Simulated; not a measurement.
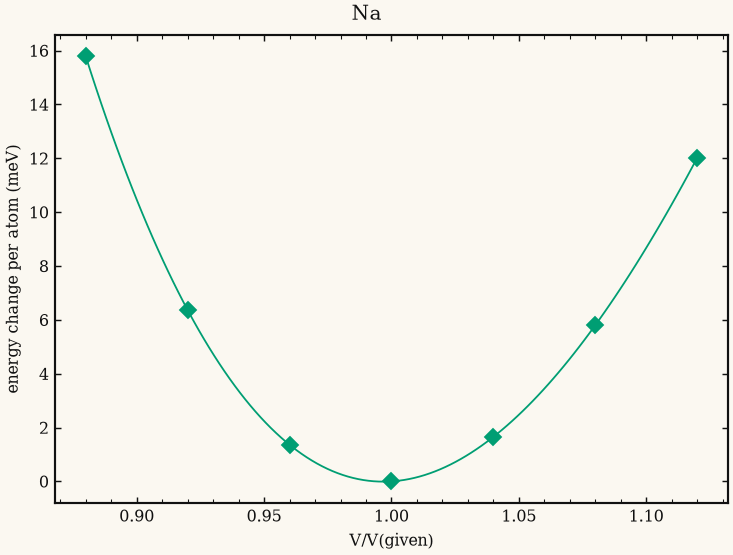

The figure shows the energy change per atom against V/V(given) for Na, space group P6_3/mmc (No. 194).

Structure:
```xyz
2
Lattice="3.6192 0.0000 0.0000 -1.8096 3.1344 0.0000 0.0000 0.0000 5.9092" Properties=species:S:1:pos:R:3 pbc="T T T"
Na    0.0000    2.0896    1.4773
Na    1.8096    1.0448    4.4319
```

Calculation: plane-wave DFT, scalar-relativistic PAW made under PBE with cores redone for the functional, no dispersion; the given relaxed cell is scaled uniformly, energy at zero smearing counts from the unscaled cell, pressure at the given Fermi-Dirac smearing is positive in compression. Level: LDA, no spin polarisation.

| setting | value |
| --- | --- |
| wave cutoff | 420 eV |
| smearing width | 0.1 eV |
| k mesh | 11×11×6 |

V(given) is 33.52 Å³/atom.

From this curve and the settings, what does the calculation give for the pressure at the same points?

The pressure falls from 1.44 GPa at V/V(given) 0.88 to −0.83 GPa at 1.12, and changes sign near 1.00.

```tsv
V/V(given)	pressure (GPa)
0.88	1.44
0.92	0.86
0.96	0.38
1.00	-0.01
1.04	-0.34
1.08	-0.61
1.12	-0.83
```

Cost: 7 timed runs behind this (inputs of 2 atoms) took 1.4 to 2.2 s of wall time each (median 1.8 s), on 2 threads (processor not recorded). The program was a development build.
